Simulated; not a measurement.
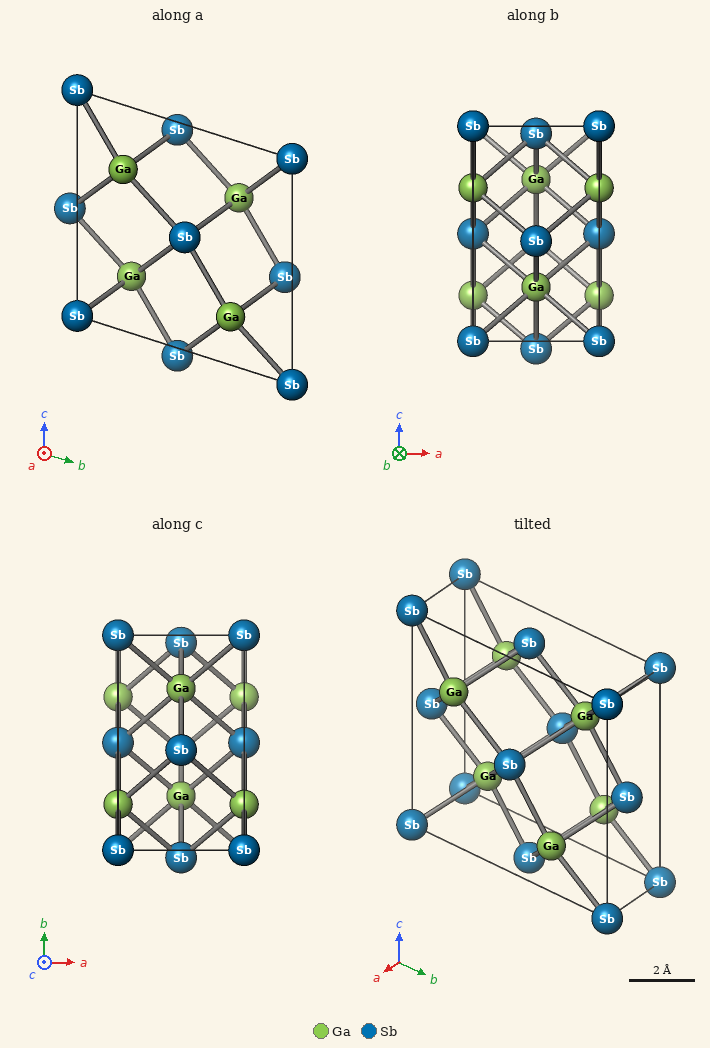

Structure drawing (ball-and-stick), viewed along the a axis, along the b axis, along the c axis and slightly off an axis. The wireframe shows the unit cell.

Lattice parameters: a = 3.923 Å, b = 7.023 Å, c = 7.031 Å, α = 107.74°, β = 90.01°, γ = 90.00°. Put a along x and b in the xy plane.

Question: Set out the cell and atoms as a POSCAR file, with free fractional coordinates to two decimals.

Answer:
```
Ga Sb
1.0
     3.923    0.000    0.000
     0.000    7.023    0.000
    -0.001   -2.142    6.697
Ga Sb
4 4
Direct
  0.00 0.71 0.21
  0.50 0.75 0.75
  0.50 0.25 0.25
  0.00 0.21 0.71
  0.00 0.00 0.00
  0.50 0.97 0.47
  0.50 0.47 0.97
  0.00 0.50 0.50
```

It derives from a structure type filled with these elements by a generator (whether the compound takes this form wasn't checked). A relaxation with the program, DFT, PBEsol, plane waves, PAW gave the geometry drawn.

Time and hardware: the PBEsol relaxation behind this (8 atoms in its input) needed 11 min (wall time) on 2 threads of Intel Xeon Platinum 8259CL (Skylake/Cascade Lake), with a peak memory of 1.4 GiB. The host was shared with other jobs. The program was a development build.
